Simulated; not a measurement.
## GdPd3: single-point calculation

The run: single-point calculation of GdPd3 (4 atoms in the cell). Method and program: DFT LDA+U, scalar-relativistic, plane waves, PAW, Ueff = 6 eV on Gd f, spin-polarised.

Figures and captions count atoms from 1; the log counts them from 0 in places.

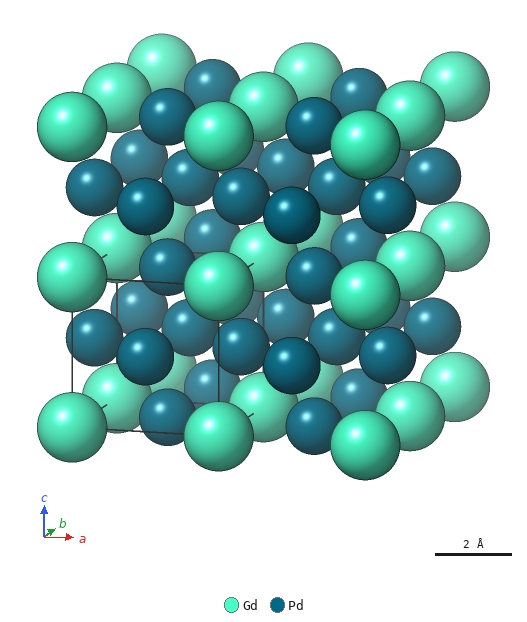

The structure as given in the input (spheres-only view of the cell of the calculation, repeated 2 × 2 × 2, seen slightly off an axis). An atom can appear more than once, as a periodic image.

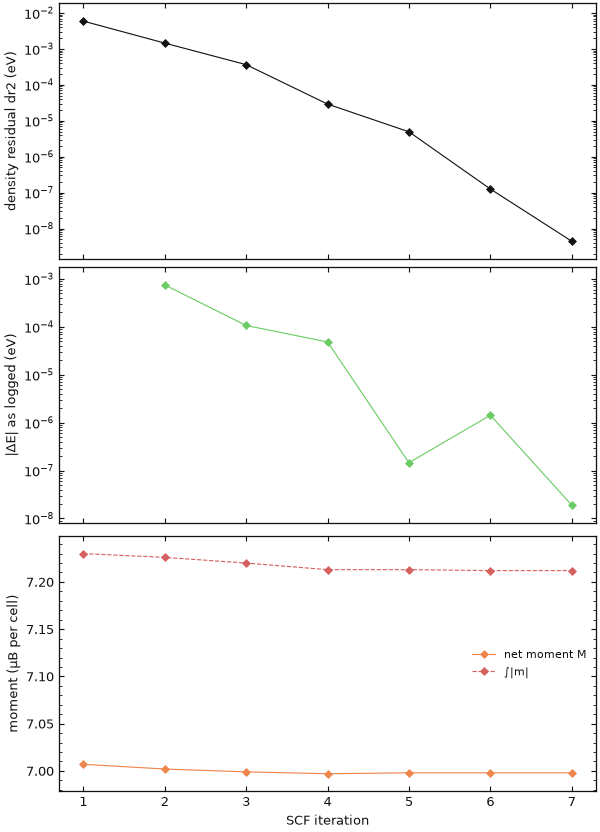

Convergence of the self-consistent field: density residual dr2, size of the energy change and magnetic moment against the SCF iteration. The residual falls at every step. The net moment stays at 7.0 μB per cell.

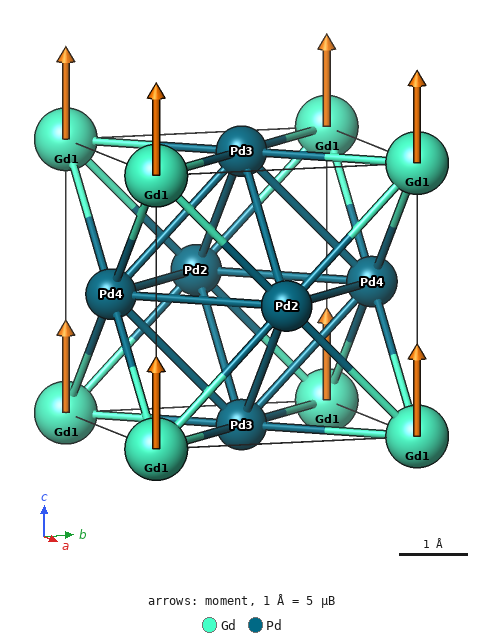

Magnetic moments of the sites as orange arrows (ball-and-stick view of the cell of the calculation, seen slightly off an axis; atoms are numbered from 1 in the order of the input); small moments hardly show. The run is collinear, so the axis drawn is arbitrary. Site moments: Gd1 (7.00 μB). They are counted near the atoms and needn't add up to the moment of the cell.

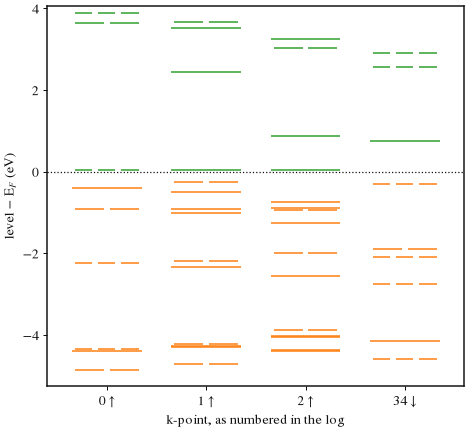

Kohn–Sham levels near the Fermi level (dotted) at the few k-points that the log prints; levels within 0.02 eV of each other stand side by side. The system is metallic on the full mesh.

The input that produced these results follows, with the program's output.

The input
```yaml
crystal:
  lattice:
    - [4.0799977573, 0.0, 0.0]
    - [0.0, 4.0799977573, 0.0]
    - [0.0, 0.0, 4.0799977573]
  atoms:
    - { symbol: Gd, position: [0.0, 0.0, 0.0], spin: 7.0 }
    - { symbol: Pd, position: [0.0, 0.5, 0.5] }
    - { symbol: Pd, position: [0.5, 0.5, 0.0] }
    - { symbol: Pd, position: [0.5, 0.0, 0.5] }
basis:
  ecutwfc: 420
  ecutrho_ratio: 4
kpoints:
  mp_grid: { grid: [8, 8, 8] }
hamiltonian:
  xc: lda
  hubbard: { sites: [{ species: Gd, l: f, u_eff: 6.0 }] }
scf:
  occupations: { method: gaussian, width: 0.05 }
  lower_state_search: "off"
output:
  forces: true
  stress: true
  eigenvalues: true
  populations: true
  hubbard: { sites: [{ species: Gd, l: f }] }
magnetization:
  spin_polarized: true
checkpoint:
  read: start.run
  write: ck
  compress: false
  write_wavefunctions: false
  write_every: 100000
```

Launch command:
```bash
dft run input.yaml --threads 4 --pin off --max-ram 9216MiB --backend cpu --events-out ev --progress --plain --runs-dir out
```

Log
```
Gd: projections on atomic orbitals take those of the free atom [Kr 4d10] 4f7 5s2 5p6 5d1 6s2, of charge +0.00 (hamiltonian.pseudopotentials.projection_atoms); the dataset's partial waves leave at most 2.5e-4 of an orbital's norm unspanned inside its sphere
Pd: projections on atomic orbitals take those of the free atom [Ar 3d10] 4s2 4p6 4d10, of charge +0.00 (hamiltonian.pseudopotentials.projection_atoms); the dataset's partial waves leave at most 1.0e-5 of an orbital's norm unspanned inside its sphere
Engine: dft, aarch64-unknown-linux-gnu
Pseudopotentials: kind: paw
Pseudopotential: Gd, paw, valence charge 18, recommended cutoff 420 eV (normal), Gd.paw
Pseudopotential: Pd, paw, valence charge 18, recommended cutoff 420 eV (normal), Pd.paw
Functional definition: SPW92
  exchange = slater_x
  correlation = pw_c
Crystal: 4 atoms, lattice volume = 67.917 Å³
Basis set: ecut = 420 eV, 1357 PW (Γ)
Bands: 48, of which v1, the nominal top of the filled ones, is band 36 counted from 1 (35 counted from 0)
Symmetry: 48 space group operations
Space group: Pm-3m (ITA 221), of the structure as read, at distance tolerance 4.1e-5 Å
Magnetic group: BNS 221.92 (UNI 1594), of the structure as read, at distance tolerance 4.1e-5 Å
k-points: 35 of 512
Non-local potential: Gd, projectors of the file, l = 0: 3, l = 1: 2, l = 2: 2, l = 3: 3
Non-local potential: Pd, projectors of the file, l = 0: 2, l = 1: 2, l = 2: 2, l = 3: 1
PAW form: soft (Blöchl's): semilocal exchange-correlation on the pseudo side does not see the compensation charge
PAW frozen core: Gd, regenerated for the run's functional, and the local potential with it (the file was generated under x = pbe(κ = 0.804, μ = 0.2195149727645171), c = pbe(β = 0.06672455060314922))
PAW frozen core: Pd, regenerated for the run's functional, and the local potential with it (the file was generated under x = pbe(κ = 0.804, μ = 0.2195149727645171), c = pbe(β = 0.06672455060314922))
PAW one-centre angular grid: Gd, 590 points (default); XC on 64 Gauss nodes
PAW one-centre angular grid: Pd, 590 points (default); XC on 64 Gauss nodes
Initial density: read from a saved state, or passed on in memory by an earlier SCF of this step, an earlier step, the calling program or the single point that the run made first
Stability of the state it starts from, as read at its close in the collinear treatment: not read negative (Ritz values of 1 − χ₀K, real part plus size of imaginary part, from 0.89 to 1.1, by its mixing steps under the symmetry group of the SCF that read it); its run was given moments
Starting moments: Σ|m| = 7 μB on 1 of 4 sites; this step starts from the density that it was given
Initial wavefunctions: pseudopotential atomic-orbital guess
Functional: x = slater, c = lda
iter 1 solved again at ethr=8.13e-6 eV; its pass at ethr=3.10e-3 eV (dr2=5.85e-3 eV) is discarded
SCF iter   1: F=—  HF=-29663.813216 eV  |F-HF|=—  |Δ(HF+E_count)|=         —  Δρ=2.12e-3 (↑2.12e-3 ↓1.89e-3)  dr2=5.94e-3  dr2_m=3.31e-4  M=7.007 μB ∫|m|=7.230 μB  β_m=0.30  ethr=8.13e-6  ⟨swp⟩=2.1  Hψ=18745  notcnv=0
preconditioner: auto → Resta (q_TF=auto, 2.755 Å⁻¹)  ε∞=9.8  [insulator: Δε(μ)=0.085 eV  Ē_g=10.283 eV  σ=0.050 eV  W_gap=0.70  n_scr=26 (ndim 8)  ℏωp=30.6 eV  f_vac=0.000  D(μ)=1.01/eV (n_scr^D=6)  ε∞_Penn≈9.8]
spin=Collinear: Resta preconditioning applied to the charge; magnetization (m = ρ↑ − ρ↓) channel mixes plain (no charge-response kernel on spin).
SCF iter   2: F=—  HF=-29663.812465 eV  |F-HF|=—  |Δ(HF+E_count)|=   7.51e-4  Δρ=1.29e-3 (↑1.29e-3 ↓1.12e-3)  dr2=1.45e-3  dr2_m=1.89e-4  M=7.002 μB ∫|m|=7.226 μB  β_m=0.43  ethr=8.13e-6  ⟨swp⟩=1.1  Hψ=3367  notcnv=0
SCF iter   3: F=—  HF=-29663.812358 eV  |F-HF|=—  |Δ(HF+E_count)|=   1.07e-4  Δρ=5.56e-4 (↑5.56e-4 ↓4.57e-4)  dr2=3.64e-4  dr2_m=3.91e-5  M=6.999 μB ∫|m|=7.220 μB  β_m=0.64  ethr=2.01e-6  ⟨swp⟩=1.3  Hψ=3444  notcnv=0
SCF iter   4: F=—  HF=-29663.812309 eV  |F-HF|=—  |Δ(HF+E_count)|=   4.84e-5  Δρ=1.17e-4 (↑1.17e-4 ↓9.31e-5)  dr2=2.91e-5  dr2_m=2.20e-6  M=6.997 μB ∫|m|=7.213 μB  β_m=0.66  ethr=5.06e-7  ⟨swp⟩=2.0  Hψ=4351  notcnv=0
SCF iter   5: F=—  HF=-29663.812309 eV  |F-HF|=—  |Δ(HF+E_count)|=   1.46e-7  Δρ=6.05e-5 (↑6.05e-5 ↓5.56e-5)  dr2=4.92e-6  dr2_m=6.66e-7  M=6.998 μB ∫|m|=7.213 μB  β_m=0.73  ethr=4.04e-8  ⟨swp⟩=2.1  Hψ=4508  notcnv=0
SCF iter   6: F=—  HF=-29663.812308 eV  |F-HF|=—  |Δ(HF+E_count)|=   1.43e-6  Δρ=1.05e-5 (↑1.05e-5 ↓7.96e-6)  dr2=1.26e-7  dr2_m=2.24e-8  M=6.998 μB ∫|m|=7.212 μB  β_m=0.87  ethr=6.84e-9  ⟨swp⟩=2.0  Hψ=4676  notcnv=0
SCF iter   7: F=-29663.812308 eV  HF=-29663.812308 eV  |F-HF|=1.57e-9  |Δ(HF+E_count)|=   1.90e-8  Δρ=2.55e-6 (↑2.55e-6 ↓2.36e-6)  dr2=4.42e-9  dr2_m=2.39e-9  M=6.998 μB ∫|m|=7.212 μB  ethr=1.39e-10  ⟨swp⟩=4.8  Hψ=11983  notcnv=0
SCF 1 converged in 7 iterations: F = -29663.812308 eV  dr2 = 4.42e-9
  greatest PAW one-centre occupation: 0.998 electrons in one spin orbital (limit 2), on the Gd atom at site 0 (counted from 0), in its partial waves of l = 0
SCF converged after 7 iterations
Magnetization: 6.9978 μB (39.4989 up, 32.5011 down)
Absolute magnetization: 7.2124 μB (∫|ρ↑−ρ↓|, with the PAW one-centre terms)
Spin contamination: 0.0240 ħ² per cell (⟨S²⟩ above its minimum at these occupations)
Per-site moments (μB) at R_I (Å): [(7.00323548810661, 1.1900600585827537), (-0.03247062871151192, 1.1900600585827537), (-0.032470628711511754, 1.1900600585827537), (-0.03247062871151184, 1.1900600585827537)]
Free energy (F): -29663.812308 eV
Harris-Foulkes:  -29663.812308 eV  (|F-HF|=1.57e-9)
Internal energy: -29663.811096 eV  (E = F + TS)
E sigma→0 (E₀):  -29663.811702 eV
Entropy (-TS):   -0.001211 eV (-0.303 meV/atom)
Fermi energy:    18.442610 eV
--- Per-component energies (eV) ---
  E_band       = -402.592755
  E_kinetic    = 1955.287567
  E_local      = -7190.016157  (includes V_loc(G=0)·N_el)
  E_nonlocal   = 961.197871
  E_hartree    = 2945.312666
  E_xc         = -738.625570
  E_vxc        = -891.996659  (∫ρ·V_xc dr)
  E_hubbard    = 0.140966  (on-site DFT+U / exact-exchange correction)
  E_vhub       = -20.846341  (the Hubbard potential's part of the band-sum identity)
  E_paw        = -17114.833342  (= ΣΔE_a)
  E_vpaw       = -1106.845324  (= ΣTr[D̂ρ^β])
  E_aug_tail   = 0.000537  (compensation charges beyond the density's cutoff)
  E_ewald      = -10485.596868
  E_core_change = 3.321234  (= ΣΔE_core)
  E_smearing   = -0.001211  (= −TS)
  E_closure    = 0.000000  (closes the sum)
  Σ components = -29663.812308   (vs F -29663.812308, Δ=0.00e0)
--- Forces (eV/Å), atoms counted from 1 ---
  atom   1  Gd    -0.00000000    -0.00000000     0.00000000
  atom   2  Pd     0.00000000     0.00000000     0.00000000
  atom   3  Pd     0.00000000    -0.00000000     0.00000000
  atom   4  Pd     0.00000000    -0.00000000     0.00000000
  max |Σ_I F_I| component: 1.01e-28 eV/Å
--- Stress (GPa, compression-positive) ---
       -4.753480       0.000000       0.000000
        0.000000      -4.753480       0.000000
        0.000000       0.000000      -4.753480
  P = ⅓ Tr σ = -4.7535 GPa (-47.535 kbar)
--- Band table (eV; the first three rows and the last of 70) ---
  k-point 0 ↑: bands = ["-65.2361", "-65.2070", "-65.2070", "-31.1185", "-31.1185", "-31.1185", "-31.0574", "-31.0574", "-31.0574", "-30.8777", "-30.8777", "-30.8777", "-25.7464", "-3.1881", "-3.1881", "-3.1881", "11.5309", "11.5309", "11.5309", "11.5509", "11.5509", "11.5509", "11.5540", "12.1278", "13.5881", "13.5881", "14.0434", "14.1058", "14.1058", "14.1058", "16.1918", "16.1918", "16.1918", "17.5206", "17.5206", "18.0363", "18.4911", "18.4911", "18.4911", "22.0841", "22.0841", "22.3186", "22.3186", "22.3186", "24.5866", "24.5866", "24.5866", "29.3001"]
  k-point 1 ↑: bands = ["-65.2351", "-65.2079", "-65.2070", "-31.1154", "-31.1154", "-31.1148", "-31.0584", "-31.0584", "-31.0576", "-30.8826", "-30.8799", "-30.8799", "-25.7445", "-3.2156", "-3.1910", "-3.1910", "11.5222", "11.5289", "11.5289", "11.5366", "11.5479", "11.5512", "11.5512", "12.3304", "13.7203", "13.7253", "14.1396", "14.1774", "14.2212", "14.2212", "16.1097", "16.2629", "16.2629", "17.4291", "17.5375", "17.9374", "18.1899", "18.1899", "18.4914", "20.8853", "21.9704", "22.1058", "22.1058", "22.9197", "24.5380", "24.8351", "24.8351", "28.3854"]
  k-point 2 ↑: bands = ["-65.2324", "-65.2107", "-65.2072", "-31.1070", "-31.1070", "-31.1051", "-31.0614", "-31.0614", "-31.0580", "-30.8951", "-30.8851", "-30.8851", "-25.7398", "-3.2813", "-3.1979", "-3.1979", "11.5033", "11.5068", "11.5240", "11.5240", "11.5336", "11.5518", "11.5518", "12.8974", "14.0585", "14.0806", "14.3798", "14.4088", "14.5570", "14.5570", "15.8813", "16.4428", "16.4428", "17.1872", "17.5022", "17.5022", "17.5393", "17.6896", "18.4921", "19.3128", "21.4789", "21.4789", "21.6823", "23.0511", "24.4275", "25.6797", "25.6797", "27.3526"]
  k-point 34 ↓: bands = ["-65.2428", "-65.2428", "-65.2428", "-31.1718", "-31.1718", "-31.1718", "-31.0828", "-31.0237", "-31.0237", "-31.0237", "-30.8692", "-30.8692", "-22.8028", "-1.1595", "-1.1595", "-1.1595", "13.8539", "13.8539", "13.8539", "14.2949", "15.6788", "15.6788", "15.6788", "16.3582", "16.3582", "16.3582", "16.5409", "16.5409", "18.1423", "18.1423", "18.1423", "19.1982", "20.9937", "20.9937", "20.9937", "21.3570", "21.3570", "21.3570", "22.5174", "22.5174", "22.5174", "22.5887", "22.5887", "22.5887", "22.6605", "25.1862", "25.1862", "29.0680"]
Occupation matrices written to [file]
--- Löwdin populations: 4 sites ---
  site symbol       q [e]    m [muB]
     0     Gd     19.1197     7.0887
     1     Pd     17.3528    -0.0261
     2     Pd     17.3528    -0.0261
     3     Pd     17.3528    -0.0261
  spilling = 0.011416 (of n_electrons = 72.000000)
--- Occupation matrices: 1 shell (run DFT+U table (all-electron-ortho-atomic); ε = 1.20e-4) ---
  Gd0 f_4F: site group Oh (m-3m)
  Gd0 f_4F up     Tr n = 6.9977  λ = 1.000 1.000 1.000 1.000 1.000 1.000 1.000  [3× z(x2-y2) 0.33 (T2u 1.00) T2u(1.00) | 4× z3 0.25 (T1u 0.75) T1u(0.75)]
  Gd0 f_4F dn     Tr n = 0.0450  λ = 0.005 0.005 0.005 0.006 0.008 0.008 0.008  [3× z3 0.33 (T1u 1.00) T1u(1.00) | xyz 1.00 (A2u 1.00) A2u(1.00) | 3× z(x2-y2) 0.33 (T2u 1.00) T2u(1.00)]
  Tr n, λ and their labels are of the run-group-symmetrised matrices; stabiliser: 48 of 96 elements of G0×{1,Θ} (closed), max defect 4.1e-15 at τ = 2.6e-5
```

File populations.tsv
```
# site	symbol	l	j	q_up	q_dn
# orbitals = lowdin
# n_electrons = 72.000000
# spilling = 0.011416
# projection_atom_Gd: [Kr 4d10] 4f7 5s2 5p6 5d1 6s2
# projection_atom_Pd: [Ar 3d10] 4s2 4p6 4d10
0	Gd	0_5S	-	0.993050	0.993934
0	Gd	0_6S	-	0.659264	0.653034
0	Gd	1_5P	-	2.995132	2.989927
0	Gd	2_5D	-	1.458909	1.323428
0	Gd	3_4F	-	6.997838	0.055208
1	Pd	0_4S	-	0.994257	0.993768
1	Pd	1_4P	-	2.993901	2.993423
1	Pd	2_4D	-	4.675158	4.702266
2	Pd	0_4S	-	0.994257	0.993768
2	Pd	1_4P	-	2.993901	2.993423
2	Pd	2_4D	-	4.675158	4.702266
3	Pd	0_4S	-	0.994257	0.993768
3	Pd	1_4P	-	2.993901	2.993423
3	Pd	2_4D	-	4.675158	4.702266
```

Key numbers

| quantity | value |
| --- | --- |
| outcome | converged |
| space group (tolerance 0.01 Å) | Pm-3m (221) |
| electrons treated | 72 |
| free energy | −29663.8123 eV |
| Fermi energy | 18.443 eV |
| gap on the k-point mesh | none (metallic) |
| net moment of the cell | 7.00 μB |
| integrated absolute moment | 7.21 μB |
| pressure | −4.75 GPa |
| largest force (length of the vector) | under 0.001 eV/Å |
| hardware | 4 threads of Arm Neoverse V2, 24 GiB of memory available, shared host |
| wall time | 4.3 s (CPU time 16 s) |
| peak memory | 0.56 GiB |

Notes

DFT+U on an f shell has many self-consistent states, and spin–orbit coupling is left out here.
